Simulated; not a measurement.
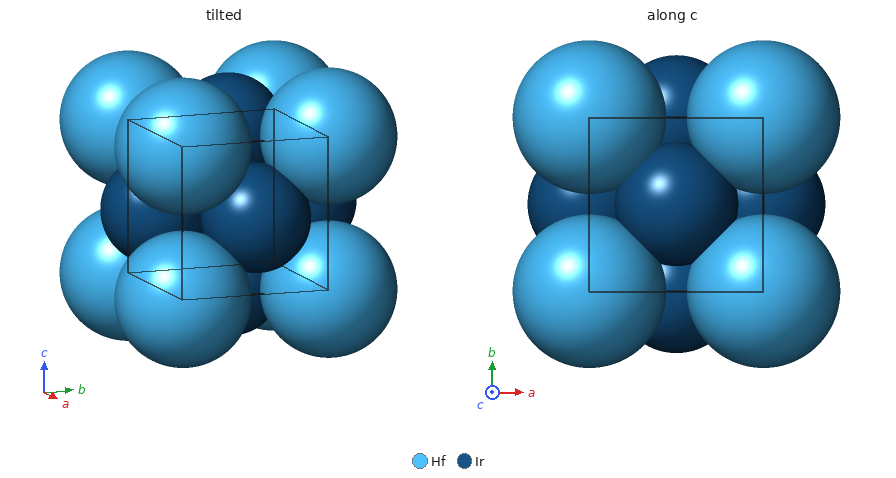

View slightly off an axis and along the c axis, drawn as a space-filling model. The edges of the conventional unit cell are marked.

HfIr3, Cu₃Au (L1₂) type, space group Pm-3m (No. 221), a = 3.968 Å, b = 3.968 Å, c = 3.968 Å, α = 90.00°, β = 90.00°, γ = 90.00°. Provenance: a structure type known for this compound. Earlier steps of the study, as a rule a relaxation of our own, may have changed the cell and positions, so they can lie some per cent off the listed ones. It was run through an electronic-structure code as a DFT input.

This one geometry was computed with an electronic-structure code (DFT, plane waves, PAW) at five levels of theory: PBE, PBEsol, LDA, PBE with spin-orbit coupling and r2SCAN.

### Which level gives the highest pressure at this volume, and what does that say about its equilibrium volume?

Highest: PBE (0.0 GPa) and PBE with spin-orbit coupling (0.1 GPa), which points to the largest equilibrium volume. Lowest, with the smallest volume: LDA (-14.9 GPa). Levels within 0.5 GPa of each other can't be told apart.

### How does the band gap change with the level of theory?

All levels give a metal.

### Collect the results in a table.

| level | cutoff (eV) | k-mesh of the run's cell | gap (eV) | pressure (GPa) |
| --- | --- | --- | --- | --- |
| PBE | 420 | 8×8×8 | metal | 0.0 |
| PBEsol | 420 | 8×8×8 | metal | -9.5 |
| LDA | 420 | 8×8×8 | metal | -14.9 |
| PBE with spin-orbit coupling | 420 | 8×8×8 | metal | 0.1 |
| r2SCAN | 500 | 8×8×8 | metal | -5.6 |

Gaps are taken on the k-mesh, the band path or extra points of each run.

Wall-clock times with 4 atoms in the input: LDA single point, 3.6 s; PBEsol single point, 3.6 s; r2SCAN single point, 9 s; PBE single point, 24 s; PBE single point with spin-orbit coupling, 37 s. They ran on 2 threads of Arm Neoverse V2. Launch command: `dft run input.yaml --threads 2 --pin off --max-ram 2662MiB --backend cpu --events-out ev --progress --plain --runs-dir out`. Each time covers all that its run computed. The hosts were shared, and the program was a development build.
